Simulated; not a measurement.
**Geometry relaxation of C (part 1 of 2)**

- system: C (P6₃/mmc, 4 atoms in the cell)
- method: DFT PBEsol, scalar-relativistic, plane waves, PAW, no spin polarisation

The structure was built on a prototype by a generator; it need not be a known phase. Figures and captions count atoms from 1; the log counts them from 0 in places.

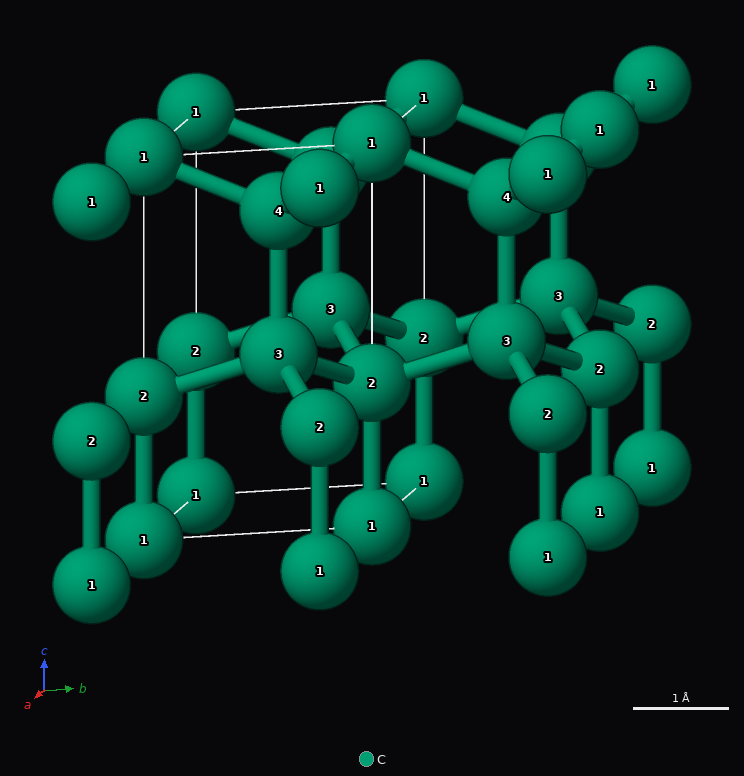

Figure 1. The input geometry (ball-and-stick view of the cell of the calculation, repeated 2 × 2 × 1, seen slightly off an axis; atoms are numbered from 1 in the order of the input). Near neighbours in the crystal (not all of them lie inside the picture): C has 4 C at 1.54 Å.

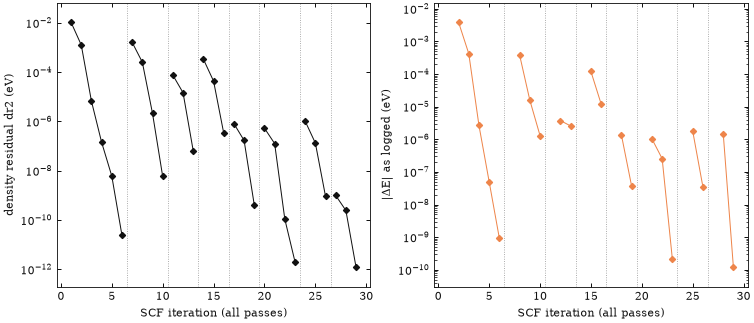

Figure 2. Convergence of the self-consistent field: density residual dr2 and size of the energy change against the SCF iteration. The dotted lines part the SCF passes of the relaxation: geometry steps, rejected trials and re-solves on a re-selected basis. The 8 passes take 3 to 6 iterations each, 29 in all.

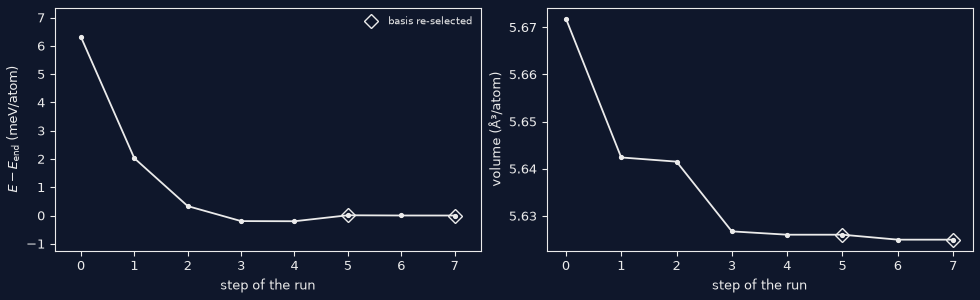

Figure 3. Progress of the relaxation, step by step (the first geometry is step 0 here and step 1 in the log).

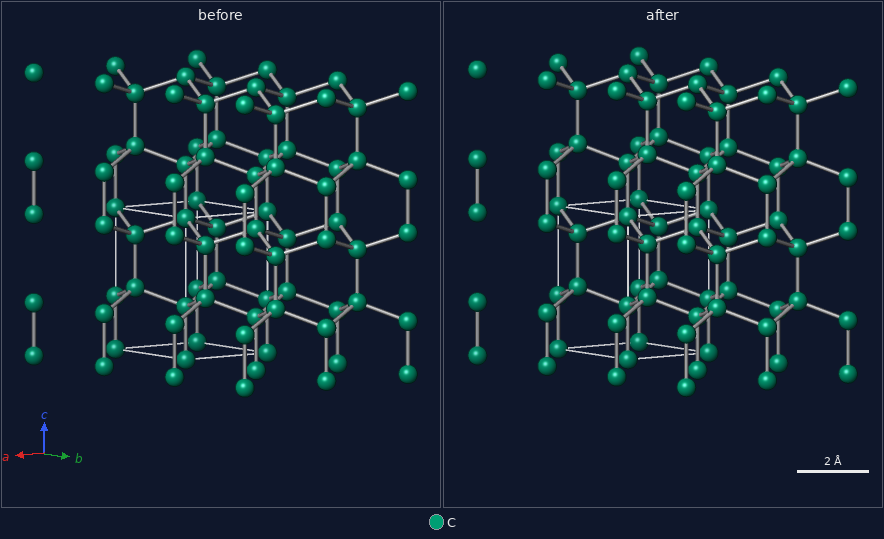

Figure 4. Before (left) and after (right) the relaxation, at one scale (ball-and-stick view of the cell of the calculation, repeated 2 × 3 × 2, seen at an oblique angle). Over 5 geometry steps the energy falls by 6.3 meV per atom. The largest force component goes from 0.039 to 0.00015 eV/Å. Pressure: −3.34 GPa at the start and 0.01 GPa at the end. 1 further SCF at an unchanged geometry re-selected the plane-wave basis for the new cell. The atoms keep their places relative to the cell (all moves are under 0.005 Å). Cell: a = b 2.522 → 2.499 Å (−0.9 %), c 4.119 → 4.161 Å (+1.0 %). Volume −0.8 %. Distances before and after: C1–C2 1.544 → 1.558 Å, C1–C4 1.544 → 1.534 Å. The space group stays P6_3/mmc (No. 194). The energy change given includes the shifts at the re-selections in mid-walk, which come without any move. A last SCF at the same geometry on a re-selected plane-wave basis shifts the energy by next to nothing (0.0 meV per atom). (Atoms are counted from 1 in the order of the input.)

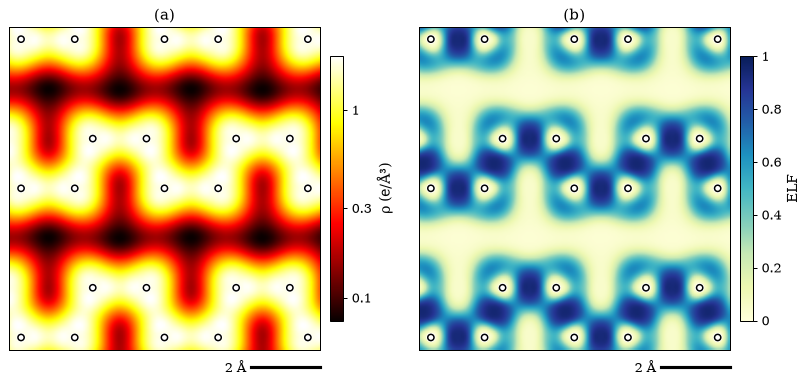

Figure 5. (a) valence electron density; (b) electron localisation function on the (110) plane of the conventional cell. Circles mark the nuclei in the plane (C). The section cuts through C sites. C–C (1.53 Å): ρ at the midpoint is about 1.6 e/Å³; the ELF peaks at about 0.95 between the atoms, as expected for localised, shared-pair bonding. Away from the nuclei the density in this plane falls to 0.08 e/Å³ at its lowest. The plotted fields are those of the smooth pseudo-waves, so they aren't physical inside the PAW spheres.

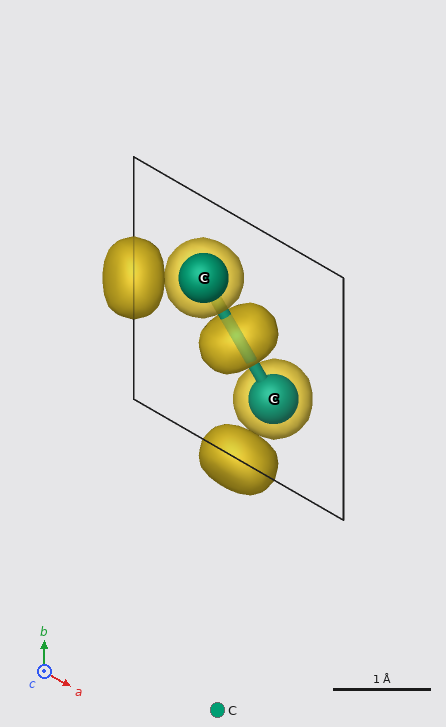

Figure 6. Isosurface of the electron localisation function at 0.8 (yellow), seen along the c axis. Core shells and regions of very low density are left out. Sticks mark near contacts. The outline is the cell set on symmetry axes. The ELF exceeds this value in eight regions between bonded C–C atoms (shared pairs), counted in one cell of 4 atoms. Along the contacts the grid gives the following. C–C (1.53 Å): the ELF peaks at about 0.95 between the atoms (a covalent bond).

The input and output of the run follow.

Input file:
```yaml
crystal:
  lattice:
    - [2.522066, 0.0, 0.0]
    - [-1.261033, 2.184173, 0.0]
    - [0.0, 0.0, 4.118517]
  atoms:
    - { symbol: C, position: [0.0, 0.0, 0.0] }
    - { symbol: C, position: [0.0, 0.0, 0.375] }
    - { symbol: C, position: [0.33333333, 0.66666667, 0.5] }
    - { symbol: C, position: [0.33333333, 0.66666667, 0.875] }
basis:
  ecutwfc: 420
kpoints:
  mp_grid: { grid: [12, 12, 6] }
hamiltonian:
  xc: pbesol
scf:
  occupations: { method: gaussian, width: 0.02 }
output:
  forces: true
  stress: true
  eigenvalues: true
  write_density: true
  write_potential: true
  elf: true
  volumetric_format: npy
relax:
  adjacent_minimum: "off"
  f_tol: 0.005
  max_steps: 80
  cell: { stress_tol: 0.05 }
```

Run as:
```bash
dft run input.yaml --threads 1 --pin off --max-ram 2560MiB --backend cpu --events-out ev --progress --plain --runs-dir out
```

What the program printed:
```
Engine: dft, x86_64-unknown-linux-gnu
Pseudopotentials: kind: paw
Pseudopotential: C, paw, valence charge 4, recommended cutoff 420 eV (normal), C.paw
Functional definition: PBEsol
  exchange = pbesol_x
  correlation = pbesol_c
Crystal: 4 atoms, lattice volume = 22.687 Å³
Basis set: ecut = 420 eV, 451 PW (Γ), exchange–correlation on 36×36×60 points (8 copies of the dense FFT grid, shifted against one another)
Bands: 12, of which v1, the nominal top of the filled ones, is band 8 counted from 1 (7 counted from 0)
Symmetry: 24 space group operations
Space group: P63/mmc (ITA 194), of the structure as read, at distance tolerance 2.8e-5 Å
k-points: 76 of 864
Non-local potential: C, projectors of the file, l = 0: 2, l = 1: 2, l = 2: 1
PAW form: soft (Blöchl's): semilocal exchange-correlation on the pseudo side does not see the compensation charge
PAW frozen core: C, regenerated for the run's functional, and the local potential with it (the file was generated under x = pbe(κ = 0.804, μ = 0.2195149727645171), c = pbe(β = 0.06672455060314922))
PAW one-centre angular grid: C, 110 points (default); XC on 64 Gauss nodes
Initial density: superposition of atomic densities (neutral atoms: chi_scale 0, normalization atom), corrected by the library's trained network
Initial wavefunctions: pseudopotential atomic-orbital guess
Functional: x = pbesol(κ = 0.804, μ = 0.12345679012345678), c = pbesol(β = 0.046)
SCF iter   1: F=—  HF=-986.555802 eV  |F-HF|=—  |Δ(HF+E_count)|=         —  Δρ=7.98e-3  dr2=1.04e-2  ethr=1.77e-3  ⟨swp⟩=5.8  Hψ=5143  notcnv=0
preconditioner: auto → none  [insulator: Δε(μ)=3.109 eV  Ē_g=16.860 eV  σ=0.020 eV  W_gap=1.00  n_scr=2 (ndim 8)  ℏωp=31.2 eV  f_vac=0.000  D(μ)=0.00/eV (n_scr^D=0)  ε∞_Penn≈4.4]
SCF iter   2: F=—  HF=-986.551972 eV  |F-HF|=—  |Δ(HF+E_count)|=   3.83e-3  Δρ=2.89e-3  dr2=1.26e-3  ethr=6.52e-5  ⟨swp⟩=2.9  Hψ=2295  notcnv=0
SCF iter   3: F=—  HF=-986.551552 eV  |F-HF|=—  |Δ(HF+E_count)|=   4.20e-4  Δρ=3.28e-4  dr2=6.63e-6  ethr=7.88e-6  ⟨swp⟩=2.6  Hψ=1744  notcnv=0
SCF iter   4: F=—  HF=-986.551550 eV  |F-HF|=—  |Δ(HF+E_count)|=   2.66e-6  Δρ=3.38e-5  dr2=1.42e-7  ethr=4.15e-8  ⟨swp⟩=1.5  Hψ=1043  notcnv=0
iter 5 did not close the SCF: its close was put off for the readings that it lacked (scf_convergence_deferred on its scf_iter line)
SCF iter   5: F=-986.551550 eV  HF=-986.551550 eV  |F-HF|=1.49e-9  |Δ(HF+E_count)|=   5.07e-8  Δρ=9.04e-6  dr2=6.05e-9  ethr=8.87e-10  ⟨swp⟩=2.7  Hψ=1571  notcnv=0
SCF iter   6: F=-986.551550 eV  HF=-986.551550 eV  |F-HF|=1.18e-11  |Δ(HF+E_count)|=  9.42e-10  Δρ=6.43e-7  dr2=2.38e-11  ethr=3.78e-11  ⟨swp⟩=4.5  Hψ=4576  notcnv=0
SCF 1 converged in 6 iterations: F = -986.551550 eV  dr2 = 2.38e-11
  greatest PAW one-centre occupation: 0.643 electrons in one spin orbital (limit 2), on the C atom at site 3 (counted from 0), in its partial waves of l = 0
relax step   1: F+E_penalty+E_count = -986.55154971 eV  Δ(F+E_penalty+E_count) = +0.000e0 eV  max|allowed force component| = 3.856e-2 eV/Å  Δτ_max = 0.0000 Å  P = -3.338 GPa  Ω = 22.687 Å³  (6 SCF iters, accepted)
Crystal: 4 atoms, lattice volume = 22.570 Å³
Basis set: ecut = 420 eV, 415 PW (Γ), exchange–correlation on 36×36×60 points (8 copies of the dense FFT grid, shifted against one another)
Initial density: handed on by an earlier stage of this run
Initial wavefunctions: those handed on with the density
iter 1 solved again at ethr=1.02e-5 eV; its pass at ethr=3.10e-3 eV (dr2=1.63e-3 eV) is discarded
SCF iter   1: F=—  HF=-986.569088 eV  |F-HF|=—  |Δ(HF+E_count)|=         —  Δρ=4.42e-3  dr2=1.61e-3  ethr=1.02e-5  ⟨swp⟩=2.0  Hψ=7538  notcnv=0
preconditioner: auto → none  [insulator: Δε(μ)=2.809 eV  Ē_g=16.937 eV  σ=0.020 eV  W_gap=1.00  n_scr=2 (ndim 8)  ℏωp=31.3 eV  f_vac=0.000  D(μ)=0.00/eV (n_scr^D=0)  ε∞_Penn≈4.4]
SCF iter   2: F=—  HF=-986.568713 eV  |F-HF|=—  |Δ(HF+E_count)|=   3.75e-4  Δρ=2.00e-3  dr2=2.52e-4  ethr=1.01e-5  ⟨swp⟩=2.0  Hψ=1420  notcnv=0
SCF iter   3: F=—  HF=-986.568697 eV  |F-HF|=—  |Δ(HF+E_count)|=   1.57e-5  Δρ=2.28e-4  dr2=2.11e-6  ethr=1.57e-6  ⟨swp⟩=2.5  Hψ=1531  notcnv=0
SCF iter   4: F=-986.568698 eV  HF=-986.568698 eV  |F-HF|=2.25e-9  |Δ(HF+E_count)|=   1.30e-6  Δρ=8.83e-6  dr2=5.89e-9  ethr=2.50e-9  ⟨swp⟩=9.4  Hψ=6384  notcnv=0
SCF 2 converged in 4 iterations: F = -986.568698 eV  dr2 = 5.89e-9
relax step   2: F+E_penalty+E_count = -986.56869845 eV  Δ(F+E_penalty+E_count) = -1.715e-2 eV  max|allowed force component| = 4.706e-1 eV/Å  Δτ_max = 0.0077 Å  P = -1.582 GPa  Ω = 22.570 Å³  energy of the carried Pulay correction = +7.763e-4 eV  (4 SCF iters, dr2 threshold 4.00e-7 eV, accepted)
Crystal: 4 atoms, lattice volume = 22.566 Å³
Basis set: ecut = 420 eV, 427 PW (Γ), exchange–correlation on 36×36×60 points (8 copies of the dense FFT grid, shifted against one another)
iter 1 solved again at ethr=3.59e-7 eV; its pass at ethr=3.10e-3 eV (dr2=5.74e-5 eV) is discarded
SCF iter   1: F=—  HF=-986.575472 eV  |F-HF|=—  |Δ(HF+E_count)|=         —  Δρ=1.18e-3  dr2=7.49e-5  ethr=3.59e-7  ⟨swp⟩=2.3  Hψ=7244  notcnv=0
preconditioner: auto → none  [insulator: Δε(μ)=2.944 eV  Ē_g=16.937 eV  σ=0.020 eV  W_gap=1.00  n_scr=2 (ndim 8)  ℏωp=31.3 eV  f_vac=0.000  D(μ)=0.00/eV (n_scr^D=0)  ε∞_Penn≈4.4]
SCF iter   2: F=—  HF=-986.575468 eV  |F-HF|=—  |Δ(HF+E_count)|=   3.74e-6  Δρ=5.67e-4  dr2=1.46e-5  ethr=3.59e-7  ⟨swp⟩=1.8  Hψ=1315  notcnv=0
SCF iter   3: F=-986.575471 eV  HF=-986.575470 eV  |F-HF|=4.54e-8  |Δ(HF+E_count)|=   2.57e-6  Δρ=4.00e-5  dr2=6.43e-8  ethr=2.50e-9  ⟨swp⟩=6.8  Hψ=5684  notcnv=0
SCF 3 converged in 3 iterations: F = -986.575471 eV  dr2 = 6.43e-8
relax step   3: F+E_penalty+E_count = -986.57547054 eV  Δ(F+E_penalty+E_count) = -6.772e-3 eV  max|allowed force component| = 2.186e-1 eV/Å  Δτ_max = 0.0036 Å  P = -1.330 GPa  Ω = 22.566 Å³  energy of the carried Pulay correction = +7.998e-4 eV  (3 SCF iters, dr2 threshold 4.00e-7 eV, accepted)
Crystal: 4 atoms, lattice volume = 22.507 Å³
iter 1 solved again at ethr=2.04e-6 eV; its pass at ethr=3.10e-3 eV (dr2=3.27e-4 eV) is discarded
SCF iter   1: F=—  HF=-986.577724 eV  |F-HF|=—  |Δ(HF+E_count)|=         —  Δρ=1.61e-3  dr2=3.34e-4  ethr=2.04e-6  ⟨swp⟩=2.2  Hψ=6644  notcnv=0
preconditioner: auto → none  [insulator: Δε(μ)=3.069 eV  Ē_g=16.967 eV  σ=0.020 eV  W_gap=1.00  n_scr=2 (ndim 8)  ℏωp=31.3 eV  f_vac=0.000  D(μ)=0.00/eV (n_scr^D=0)  ε∞_Penn≈4.4]
SCF iter   2: F=—  HF=-986.577604 eV  |F-HF|=—  |Δ(HF+E_count)|=   1.20e-4  Δρ=6.33e-4  dr2=4.30e-5  ethr=2.04e-6  ⟨swp⟩=2.0  Hψ=1443  notcnv=0
SCF iter   3: F=-986.577592 eV  HF=-986.577592 eV  |F-HF|=8.82e-8  |Δ(HF+E_count)|=   1.22e-5  Δρ=6.94e-5  dr2=3.29e-7  ethr=2.50e-9  ⟨swp⟩=7.9  Hψ=7061  notcnv=0
SCF 4 converged in 3 iterations: F = -986.577592 eV  dr2 = 3.29e-7
  greatest PAW one-centre occupation: 0.644 electrons in one spin orbital (limit 2), on the C atom at site 3 (counted from 0), in its partial waves of l = 0
relax step   4: F+E_penalty+E_count = -986.57759201 eV  Δ(F+E_penalty+E_count) = -2.121e-3 eV  max|allowed force component| = 6.205e-3 eV/Å  Δτ_max = 0.0028 Å  P = -0.067 GPa  Ω = 22.507 Å³  energy of the carried Pulay correction = +1.191e-3 eV  (3 SCF iters, dr2 threshold 4.00e-7 eV, accepted)
```

A run of the PBEsol cell relaxation behind this (4 atoms in its input) took 5.6 s of wall time on one thread of Intel Xeon 6975P-C (Granite Rapids), with a peak memory of 0.44 GiB. The host was shared, so the time is rough. The program was a development build.
